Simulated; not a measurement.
# HfN: geometry relaxation

- system: HfN (P-6m2, 2 atoms in the cell)
- method: DFT PBE, scalar-relativistic, plane waves, PAW, no spin polarisation

The structure was built on a prototype by a generator; it need not be a known phase. It belongs to a series of runs on one base structure; here: volume × 1.040.

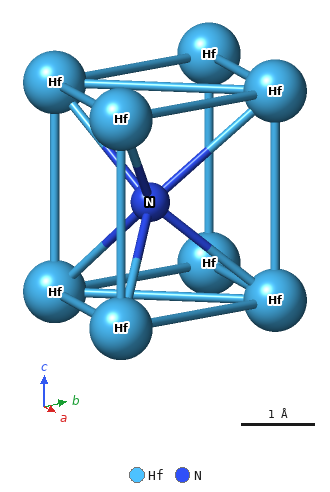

Fig. 1: The input geometry (ball-and-stick view of the cell of the calculation, seen slightly off an axis). An atom can appear more than once, as a periodic image. Near neighbours in the periodic cell (some may lie outside the picture): Hf has 8 Hf at 2.95 to 3.14 Å and 6 N at 2.34 Å; N has 6 Hf at 2.34 Å.

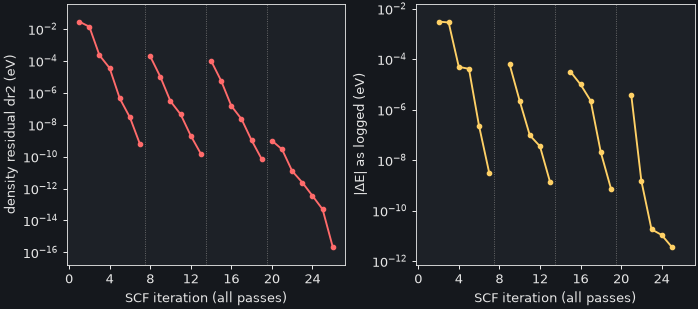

Fig. 2: Convergence of the self-consistent field: density residual dr2 and size of the energy change against the SCF iteration. The dotted lines part the SCF passes of the relaxation: geometry steps, rejected trials and re-solves on a re-selected basis. The passes take 7, 6, 6 and 7 iterations.

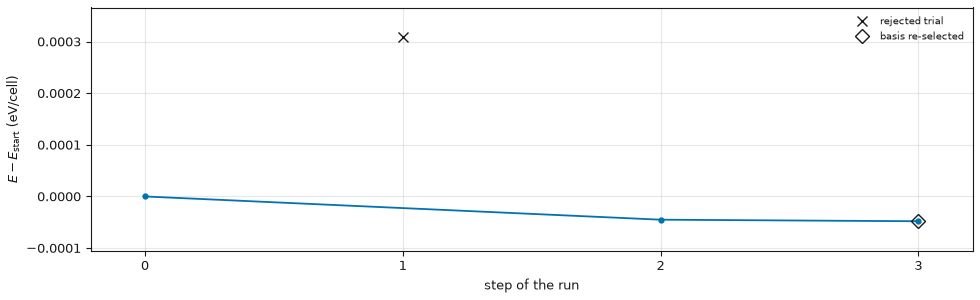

Fig. 3: Progress of the relaxation, step by step (the first geometry is step 0 here and step 1 in the log). Over 2 geometry steps the energy falls by next to nothing (0.0 meV per cell of the calculation). All forces vanish by symmetry, so only the cell relaxes. Pressure: −8.49 GPa at the start and −8.46 GPa at the end. The line search rejected the trial step at point 1 (counted from 0) and went back. The atoms keep their places relative to the cell (all moves are under 0.005 Å). The space group stays P-6m2 (No. 187). A last SCF at the same geometry on a re-selected plane-wave basis shifts the energy by next to nothing (0.0 meV per cell of the calculation).

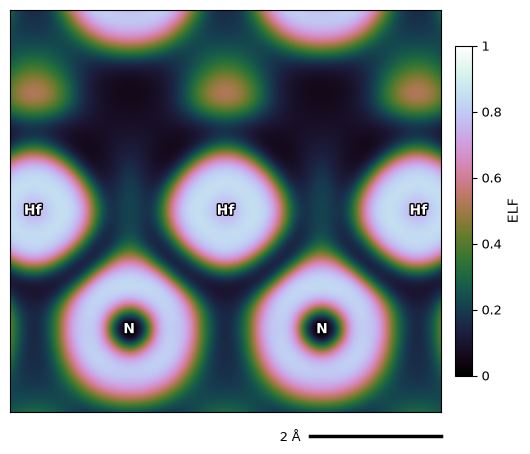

Fig. 4: ELF on the (110) plane of the conventional cell. The section cuts through Hf and N sites. Hf–N (2.34 Å): the ELF is about 0.15 at the midpoint; a polar contact without a shared pair, in a metal. Hf–Hf (2.95 Å): the ELF is about 0.20 at the midpoint (no localised pair between them). The ELF has a maximum of about 0.50 in the space between the atoms. The strong features right at Hf lie inside the PAW spheres (semicore, d or f shells) and say nothing about bonding. The fields are those of the smooth PAW valence density.

The input that produced these results follows, with the program's output.

The input
```yaml
crystal:
  lattice:
    - [3.1414823198, 0.0, 0.0]
    - [-1.5707411599, 2.7206034945, 0.0]
    - [0.0, 0.0, 2.9481677681]
  atoms:
    - { symbol: Hf, position: [0.0, 0.0, 0.0] }
    - { symbol: "N", position: [0.6666666667, 0.3333333333, 0.5] }
basis:
  ecutwfc: 420
  ecutrho_ratio: 4
kpoints:
  mp_grid: { grid: [14, 14, 12] }
hamiltonian:
  xc: pbe
scf:
  occupations: { method: gaussian, width: 0.05 }
output:
  forces: true
  stress: true
  eigenvalues: true
  write_density: true
  write_potential: true
  elf: true
  volumetric_format: npy
relax:
  f_tol: 0.01
  max_steps: 40
  cell: { stress_tol: 0.1, fix: [volume] }
```

Launched with:
```bash
dft run input.yaml --threads 2 --pin off --max-ram 2662MiB --backend cpu --events-out ev --progress --plain --runs-dir out
```

The program's output
```
Engine: dft, aarch64-unknown-linux-gnu
Pseudopotentials: kind: paw
Pseudopotential: Hf, paw, valence charge 26, recommended cutoff 420 eV (normal), Hf.paw
Pseudopotential: N, paw, valence charge 5, recommended cutoff 420 eV (normal), N.paw
Functional definition: PBE
  parameter kappa = 0.804
  parameter beta = 0.06672455060314922
  exchange = pbe_x(kappa = kappa, mu = beta*pi^2/3)
  correlation = pbe_c(beta = beta)
Crystal: 2 atoms, lattice volume = 25.197 Å³
Basis set: ecut = 420 eV, 513 PW (Γ), exchange–correlation on 48×48×40 points (8 copies of the dense FFT grid, shifted against one another)
Bands: 20, of which v1, the nominal top of the filled ones, is band 16 counted from 1 (15 counted from 0)
Symmetry: 12 space group operations
Space group: P-6m2 (ITA 187), of the structure as read, at distance tolerance 2.9e-5 Å
k-points: 168 of 2352 (time reversal used)
Non-local potential: Hf, projectors of the file, l = 0: 3, l = 1: 2, l = 2: 2, l = 3: 3
Non-local potential: N, projectors of the file, l = 0: 2, l = 1: 2, l = 2: 1
PAW form: soft (Blöchl's): semilocal exchange-correlation on the pseudo side does not see the compensation charge
PAW one-centre angular grid: Hf, 590 points (default); XC on 64 Gauss nodes
PAW one-centre angular grid: N, 110 points (default); XC on 64 Gauss nodes
Initial density: superposition of atomic densities (neutral atoms: chi_scale 0, normalization atom), corrected by the library's trained network
Initial wavefunctions: pseudopotential atomic-orbital guess
Functional: x = pbe(κ = 0.804, μ = 0.2195149727645171), c = pbe(β = 0.06672455060314922)
SCF iter   1: F=—  HF=-16107.904188 eV  |F-HF|=—  |Δ(HF+E_count)|=         —  Δρ=1.06e-2  dr2=2.94e-2  ethr=1.77e-3  ⟨swp⟩=5.0  Hψ=13535  notcnv=0
preconditioner: auto → none  [metal: Δε(μ)=0.009 eV  Ē_g=18.537 eV  σ=0.050 eV  W_gap=0.11  n_scr=8 (ndim 8)  ℏωp=39.8 eV  f_vac=0.000  D(μ)=2.35/eV (n_scr^D=26)  sad-step TF]
SCF iter   2: F=—  HF=-16107.901077 eV  |F-HF|=—  |Δ(HF+E_count)|=   3.11e-3  Δρ=6.90e-3  dr2=1.41e-2  ethr=9.47e-5  ⟨swp⟩=1.4  Hψ=4793  notcnv=0
SCF iter   3: F=—  HF=-16107.898203 eV  |F-HF|=—  |Δ(HF+E_count)|=   2.87e-3  Δρ=8.33e-4  dr2=2.27e-4  ethr=4.54e-5  ⟨swp⟩=2.0  Hψ=5003  notcnv=0
SCF iter   4: F=—  HF=-16107.898153 eV  |F-HF|=—  |Δ(HF+E_count)|=   5.01e-5  Δρ=4.75e-4  dr2=3.59e-5  ethr=7.34e-7  ⟨swp⟩=2.0  Hψ=5923  notcnv=0
SCF iter   5: F=—  HF=-16107.898111 eV  |F-HF|=—  |Δ(HF+E_count)|=   4.18e-5  Δρ=6.82e-5  dr2=4.49e-7  ethr=1.16e-7  ⟨swp⟩=2.0  Hψ=5917  notcnv=0
SCF iter   6: F=—  HF=-16107.898111 eV  |F-HF|=—  |Δ(HF+E_count)|=   2.26e-7  Δρ=1.54e-5  dr2=2.92e-8  ethr=3.23e-10  ⟨swp⟩=10.1  Hψ=29005  notcnv=0
SCF iter   7: F=-16107.898111 eV  HF=-16107.898111 eV  |F-HF|=3.31e-10  |Δ(HF+E_count)|=   3.15e-9  Δρ=2.25e-6  dr2=5.90e-10  ethr=9.43e-11  ⟨swp⟩=8.1  Hψ=21542  notcnv=0
SCF 1 converged in 7 iterations: F = -16107.898111 eV  dr2 = 5.90e-10
  greatest PAW one-centre occupation: 0.998 electrons in one spin orbital (limit 2), on the Hf atom at site 0 (counted from 0), in its partial waves of l = 0
relax step   1: F+E_penalty+E_count = -16107.89811085 eV  Δ(F+E_penalty+E_count) = +0.000e0 eV  max|allowed force component| = 1.850e-17 eV/Å  Δτ_max = 0.0000 Å  P = -8.491 GPa  Ω = 25.197 Å³  fix = [volume]  reactions: volume -8.491 GPa  (7 SCF iters, dr2 threshold 1.00e-7 eV, accepted)
Basis set: ecut = 420 eV, 465 PW (Γ), exchange–correlation on 48×48×40 points (8 copies of the dense FFT grid, shifted against one another)
Initial density: handed on by an earlier stage of this run
Initial wavefunctions: those handed on with the density
iter 1 solved again at ethr=5.47e-7 eV; its pass at ethr=3.10e-3 eV (dr2=1.70e-4 eV) is discarded
SCF iter   1: F=—  HF=-16107.897869 eV  |F-HF|=—  |Δ(HF+E_count)|=         —  Δρ=8.51e-4  dr2=1.98e-4  ethr=5.47e-7  ⟨swp⟩=2.0  Hψ=17103  notcnv=0
preconditioner: auto → none  [metal: Δε(μ)=0.008 eV  Ē_g=18.512 eV  σ=0.050 eV  W_gap=0.08  n_scr=8 (ndim 8)  ℏωp=39.8 eV  f_vac=0.000  D(μ)=2.26/eV (n_scr^D=26)]
SCF iter   2: F=—  HF=-16107.897805 eV  |F-HF|=—  |Δ(HF+E_count)|=   6.48e-5  Δρ=2.73e-4  dr2=1.02e-5  ethr=5.47e-7  ⟨swp⟩=2.2  Hψ=4698  notcnv=0
SCF iter   3: F=—  HF=-16107.897802 eV  |F-HF|=—  |Δ(HF+E_count)|=   2.27e-6  Δρ=7.04e-5  dr2=2.99e-7  ethr=3.28e-8  ⟨swp⟩=2.5  Hψ=5404  notcnv=0
iter 4 did not close the SCF: its close was put off for the readings that it lacked (scf_convergence_deferred on its scf_iter line)
SCF iter   4: F=-16107.897802 eV  HF=-16107.897802 eV  |F-HF|=1.27e-7  |Δ(HF+E_count)|=   9.75e-8  Δρ=2.14e-5  dr2=4.52e-8  ethr=9.65e-10  ⟨swp⟩=2.0  Hψ=5909  notcnv=0
iter 5 did not close the SCF: its close was put off for the readings that it lacked (scf_convergence_deferred on its scf_iter line)
SCF iter   5: F=-16107.897802 eV  HF=-16107.897802 eV  |F-HF|=8.17e-10  |Δ(HF+E_count)|=   3.58e-8  Δρ=4.29e-6  dr2=2.07e-9  ethr=1.46e-10  ⟨swp⟩=2.0  Hψ=5966  notcnv=0
SCF iter   6: F=-16107.897802 eV  HF=-16107.897802 eV  |F-HF|=1.49e-10  |Δ(HF+E_count)|=   1.35e-9  Δρ=8.64e-7  dr2=1.50e-10  ethr=6.66e-12  ⟨swp⟩=5.1  Hψ=19037  notcnv=0
SCF 2 converged in 6 iterations: F = -16107.897802 eV  dr2 = 1.50e-10
relax step   2: F+E_penalty+E_count = -16107.89780243 eV  Δ(F+E_penalty+E_count) = +3.084e-4 eV  max|allowed force component| = 5.782e-17 eV/Å  Δτ_max = 0.0000 Å  P = -8.375 GPa  Ω = 25.197 Å³  energy of the carried Pulay correction = -1.367e-5 eV  fix = [volume]  (6 SCF iters, dr2 threshold 2.00e-7 eV, rejected (line search))
iter 1 solved again at ethr=2.92e-7 eV; its pass at ethr=3.10e-3 eV (dr2=9.06e-5 eV) is discarded
SCF iter   1: F=—  HF=-16107.898196 eV  |F-HF|=—  |Δ(HF+E_count)|=         —  Δρ=6.16e-4  dr2=1.04e-4  ethr=2.92e-7  ⟨swp⟩=2.1  Hψ=16760  notcnv=0
preconditioner: auto → none  [metal: Δε(μ)=0.004 eV  Ē_g=18.510 eV  σ=0.050 eV  W_gap=0.05  n_scr=8 (ndim 8)  ℏωp=39.8 eV  f_vac=0.000  D(μ)=2.17/eV (n_scr^D=20)]
SCF iter   2: F=—  HF=-16107.898164 eV  |F-HF|=—  |Δ(HF+E_count)|=   3.25e-5  Δρ=2.00e-4  dr2=5.67e-6  ethr=2.92e-7  ⟨swp⟩=2.2  Hψ=4617  notcnv=0
SCF iter   3: F=—  HF=-16107.898153 eV  |F-HF|=—  |Δ(HF+E_count)|=   1.01e-5  Δρ=4.99e-5  dr2=1.52e-7  ethr=1.83e-8  ⟨swp⟩=2.3  Hψ=5022  notcnv=0
SCF iter   4: F=—  HF=-16107.898156 eV  |F-HF|=—  |Δ(HF+E_count)|=   2.28e-6  Δρ=1.48e-5  dr2=2.30e-8  ethr=4.91e-10  ⟨swp⟩=2.0  Hψ=5930  notcnv=0
SCF iter   5: F=—  HF=-16107.898156 eV  |F-HF|=—  |Δ(HF+E_count)|=   2.07e-8  Δρ=3.15e-6  dr2=1.06e-9  ethr=7.43e-11  ⟨swp⟩=2.0  Hψ=5966  notcnv=0
SCF iter   6: F=-16107.898156 eV  HF=-16107.898156 eV  |F-HF|=7.28e-11  |Δ(HF+E_count)|=  7.53e-10  Δρ=6.16e-7  dr2=6.95e-11  ethr=1.00e-12  ⟨swp⟩=6.2  Hψ=17323  notcnv=0
SCF 3 converged in 6 iterations: F = -16107.898156 eV  dr2 = 6.95e-11
relax step   3: F+E_penalty+E_count = -16107.89815575 eV  Δ(F+E_penalty+E_count) = -4.490e-5 eV  max|allowed force component| = 6.476e-17 eV/Å  Δτ_max = 0.0000 Å  P = -8.458 GPa  Ω = 25.197 Å³  energy of the carried Pulay correction = -3.809e-6 eV  fix = [volume]  reactions: volume -8.458 GPa  (6 SCF iters, accepted)
Initial wavefunctions: pseudopotential atomic-orbital guess (no wavefunctions were taken with the density)
iter 1 solved again at ethr=1.12e-8 eV; its pass at ethr=3.10e-3 eV (dr2=3.46e-6 eV) is discarded
SCF iter   1: F=—  HF=-16107.898163 eV  |F-HF|=—  |Δ(HF+E_count)|=         —  Δρ=6.46e-6  dr2=1.01e-9  ethr=1.12e-8  ⟨swp⟩=3.4  Hψ=24083  notcnv=0
preconditioner: auto → none  [metal: Δε(μ)=0.006 eV  Ē_g=18.511 eV  σ=0.050 eV  W_gap=0.06  n_scr=8 (ndim 8)  ℏωp=39.8 eV  f_vac=0.000  D(μ)=2.18/eV (n_scr^D=20)]
SCF iter   2: F=—  HF=-16107.898159 eV  |F-HF|=—  |Δ(HF+E_count)|=   3.97e-6  Δρ=3.36e-6  dr2=2.87e-10  ethr=3.26e-12  ⟨swp⟩=3.0  Hψ=7314  notcnv=0
iter 3 did not close the SCF: its close was put off for the readings that it lacked (scf_convergence_deferred on its scf_iter line)
SCF iter   3: F=-16107.898159 eV  HF=-16107.898159 eV  |F-HF|=2.55e-11  |Δ(HF+E_count)|=   1.51e-9  Δρ=4.48e-7  dr2=1.25e-11  ethr=1.00e-12  ⟨swp⟩=2.0  Hψ=5296  notcnv=0
iter 4 did not close the SCF: its close was put off for the readings that it lacked (scf_convergence_deferred on its scf_iter line)
SCF iter   4: F=-16107.898159 eV  HF=-16107.898159 eV  |F-HF|=9.09e-12  |Δ(HF+E_count)|=  1.82e-11  Δρ=1.79e-7  dr2=2.38e-12  ethr=1.00e-12  ⟨swp⟩=1.0  Hψ=3360  notcnv=0
iter 5 did not close the SCF: its close was put off for the readings that it lacked (scf_convergence_deferred on its scf_iter line)
SCF iter   5: F=-16107.898159 eV  HF=-16107.898159 eV  |F-HF|=7.28e-12  |Δ(HF+E_count)|=  1.09e-11  Δρ=6.27e-8  dr2=3.50e-13  ethr=1.00e-12  ⟨swp⟩=1.0  Hψ=3360  notcnv=0
iter 6 did not close the SCF: its close was put off for the readings that it lacked (scf_convergence_deferred on its scf_iter line)
SCF iter   6: F=-16107.898159 eV  HF=-16107.898159 eV  |F-HF|=1.82e-12  |Δ(HF+E_count)|=  3.64e-12  Δρ=2.60e-8  dr2=4.98e-14  ethr=1.00e-12  ⟨swp⟩=1.0  Hψ=3360  notcnv=0
SCF iter   7: F=-16107.898159 eV  HF=-16107.898159 eV  |F-HF|=3.64e-12  |Δ(HF+E_count)|=    0.00e0  Δρ=1.15e-9  dr2=2.17e-16  ethr=1.00e-12  ⟨swp⟩=3.1  Hψ=12155  notcnv=0
SCF 4 converged in 7 iterations: F = -16107.898159 eV  dr2 = 2.17e-16
relax step   4: F+E_penalty+E_count = -16107.89815890 eV  Δ(F+E_penalty+E_count) = -3.153e-6 eV  max|allowed force component| = 9.252e-17 eV/Å  Δτ_max = 0.0000 Å  P = -8.458 GPa  Ω = 25.197 Å³  fix = [volume]  reactions: volume -8.458 GPa  stress off target by 7.36e-3 GPa on what of the cell is left free  SCF on the basis re-selected at this cell (its energy is not comparable with the rows above)  (7 SCF iters)
basis re-selected at this cell: Δ(F+E_penalty+E_count) = -3.153e-6 eV, ΔP = +0.000 GPa vs the last step (what re-selecting the basis moved, of the pressure what is left beyond the Pulay correction that the steps carried, after the strain that the cell walked since its last selection, with what the two solves' SCF thresholds leave and, on support functions, any second-order correction that the steps lacked; it is no measure of the basis error at this ecutwfc). This SCF's stress stands 7.36e-3 GPa from its target on what of the cell is left free (relax.cell.stress_tol is 1.00e-1 GPa) and its largest allowed force component is 9.25e-17 eV/Å (relax.f_tol is 1.00e-2 eV/Å): within both
SCF converged after 7 iterations
Free energy (F): -16107.898159 eV
Harris-Foulkes:  -16107.898159 eV  (|F-HF|=3.64e-12)
Internal energy: -16107.895428 eV  (E = F + TS)
E sigma→0 (E₀):  -16107.896794 eV
Entropy (-TS):   -0.002731 eV (-1.365 meV/atom)
Fermi energy:    20.689674 eV
--- Per-component energies (eV) ---
  E_band       = 113.229020
  E_kinetic    = 553.088312
  E_local      = -5047.017331  (includes V_loc(G=0)·N_el)
  E_nonlocal   = -1198.977034
  E_hartree    = 2371.861671
  E_xc         = -360.389752
  E_vxc        = -343.114646  (∫ρ·V_xc dr)
  E_paw        = -7054.015722  (= ΣΔE_a)
  E_vpaw       = 1405.526285  (= ΣTr[D̂ρ^β])
  E_aug_tail   = 0.000091  (compensation charges beyond the density's cutoff)
  E_ewald      = -5372.445663
  E_smearing   = -0.002731  (= −TS)
  E_closure    = 0.000000  (closes the sum)
  Σ components = -16107.898159   (vs F -16107.898159, Δ=0.00e0)
--- Forces (eV/Å), atoms counted from 1 ---
  atom   1  Hf     0.00000000     0.00000000     0.00000000
  atom   2  N      0.00000000     0.00000000     0.00000000
  max |Σ_I F_I| component: 4.81e-16 eV/Å
--- Stress (GPa, compression-positive) ---
       -8.461489       0.000000       0.000000
        0.000000      -8.461489       0.000000
        0.000000       0.000000      -8.450442
  P = ⅓ Tr σ = -8.4578 GPa (-84.578 kbar)
--- Band table (eV; the first three rows and the last of 168) ---
  k-point 0: bands = ["-41.2731", "-9.7183", "-9.7183", "-9.5256", "4.7911", "8.7753", "8.8460", "8.8460", "8.8541", "8.8594", "8.8594", "8.8955", "17.3718", "17.3718", "18.5362", "19.1084", "22.4778", "25.3121", "25.3121", "26.3421"]
  k-point 1: bands = ["-41.2695", "-9.7123", "-9.7123", "-9.5960", "4.9152", "8.7749", "8.8423", "8.8423", "8.8542", "8.8640", "8.8640", "8.8898", "17.4276", "17.4276", "17.7347", "19.8105", "22.7591", "24.6900", "24.6900", "26.6863"]
  k-point 2: bands = ["-41.2596", "-9.7840", "-9.6960", "-9.6960", "5.2622", "8.7724", "8.8338", "8.8338", "8.8543", "8.8753", "8.8753", "8.8771", "16.5709", "17.5812", "17.5812", "20.8468", "23.4475", "23.7463", "23.7463", "26.8075"]
  k-point 167: bands = ["-41.1667", "-10.2597", "-10.1663", "-10.0512", "6.3827", "8.7784", "8.8288", "8.8393", "8.8609", "8.8971", "8.9019", "8.9715", "14.4886", "15.6294", "18.0548", "21.4969", "25.7402", "26.7591", "28.1382", "28.5044"]
--- Relaxed structure (3 steps of the walk, 2 accepted, 1 SCFs on fresh bases) ---
  F+E_penalty+E_count = -16107.89815890 eV   max|allowed force component| = 9.252e-17 eV/Å   (the final SCF, on the basis selected at the relaxed cell)
  cell:  # Å, volume = 25.1972 Å³
    - [3.143012353353394, 1.6978516801776968e-19, 0.0]
    - [-1.571506176676697, 2.7219285424123516, 0.0]
    - [0.0, 0.0, 2.9452981022265763]
  atoms:
    - { symbol: Hf, position: [-3.7007434155248937e-17, -4.7193694298232085e-35, 0.0] }
    - { symbol: N, position: [0.6666666666666665, 0.3333333333333333, 0.49999999999999994] }
```

Trajectory as extended XYZ (Å, eV, eV/Å), 4 frames, from step=1 to step=4
```
2
Lattice="3.1415 0.0000 0.0000 -1.5707 2.7206 0.0000 0.0000 0.0000 2.9482" Properties=species:S:1:pos:R:3:forces:R:3 step=1 energy=-16107.89811 pressure_GPa=-8.49
Hf    0.0000    0.0000    0.0000    0.0000   0.0000   0.0000
N     1.5707    0.9069    1.4741    0.0000   0.0000   0.0000
2
Lattice="3.1470 0.0000 0.0000 -1.5735 2.7254 0.0000 0.0000 0.0000 2.9379" Properties=species:S:1:pos:R:3:forces:R:3 step=2 energy=-16107.89780 pressure_GPa=-8.37 accepted=F
Hf    0.0000    0.0000    0.0000    0.0000   0.0000   0.0000
N     1.5735    0.9085    1.4689    0.0000   0.0000   0.0000
2
Lattice="3.1430 0.0000 0.0000 -1.5715 2.7219 0.0000 0.0000 0.0000 2.9453" Properties=species:S:1:pos:R:3:forces:R:3 step=3 energy=-16107.89816 pressure_GPa=-8.46
Hf    0.0000    0.0000    0.0000    0.0000   0.0000   0.0000
N     1.5715    0.9073    1.4726    0.0000   0.0000   0.0000
2
Lattice="3.1430 0.0000 0.0000 -1.5715 2.7219 0.0000 0.0000 0.0000 2.9453" Properties=species:S:1:pos:R:3:forces:R:3 step=4 energy=-16107.89816 pressure_GPa=-8.46
Hf    0.0000    0.0000    0.0000    0.0000   0.0000   0.0000
N     1.5715    0.9073    1.4726    0.0000   0.0000   0.0000
```

Key numbers

| quantity | value |
| --- | --- |
| outcome | converged |
| space group (tolerance 0.01 Å) | P-6m2 (187) |
| electrons treated | 31 |
| free energy | −16107.8982 eV |
| Fermi energy | 20.690 eV |
| gap on the k-point mesh | none (metallic) |
| pressure | −8.46 GPa |
| final volume | 25.20 Å³ |
| largest force (length of the vector) at the end | under 0.001 eV/Å |
| final cell | a = 3.143 Å, b = 3.143 Å, c = 2.945 Å, α = 90.00°, β = 90.00°, γ = 120.00° |
| hardware | 2 threads of Arm Neoverse V2, 24 GiB of memory available, shared host |
| wall time | 18 s (CPU time 35 s) |
| peak memory | 0.4 GiB |

Spin–orbit coupling is left out, which matters for Hf. The cell holds an odd number of electrons but the run has no spin polarisation. The cell is under a tension of 8.5 GPa at this level, so it is not at its volume of zero pressure.
